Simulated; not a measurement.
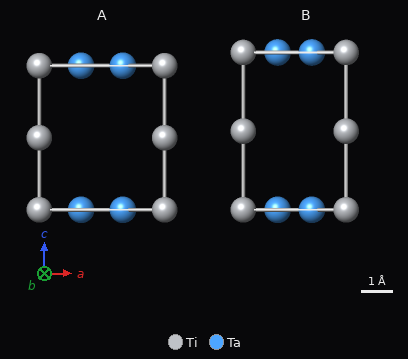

Two geometries of a crystal of TaTi (a generated structure, set up in P6/mmm) (coarse preliminary run), drawn at one scale. One is the start of a relaxation, the other its converged end. A ball-and-stick model of the cell of the calculation, seen along the b axis.

The calculation used an electronic-structure code, DFT PBE, scalar-relativistic, plane waves, PAW. (plane-wave cutoff 420 eV; k-point mesh 6 × 6 × 4; occupations gaussian; smearing width 0.1 eV; no spin polarisation; cell and atoms relaxed; force threshold 0.04 eV/Å; at most 70 steps)

Q: Which one is relaxed?

A: Structure A is the relaxed one. After 7 accepted moves (9 points after the start) the energy has fallen by 8.868 eV per cell of the calculation. All forces vanish by symmetry, so only the cell relaxes. The pressure goes from 88.20 to 0.17 GPa. At 2 points the geometry stayed and the basis and grid were re-selected for the new cell (energy shift of 0.136 eV per cell of the calculation at most each time). No atom moves by more than 0.005 Å relative to the cell. The volume changes by +36.0 %, with a = b 3.852 → 4.694 Å (+21.9 %), c 5.099 → 4.670 Å (−8.4 %). Near-neighbour distances that change, for instance: Ta–Ti 2.224 → 2.710 Å, Ta–Ta 2.224 → 2.710 Å, Ti–Ti 2.550 → 2.335 Å. The space group stays P6/mmm (No. 191). Cost: 30 s on 1 thread of Arm Neoverse V1 (shared host), peak memory 0.38 GiB.
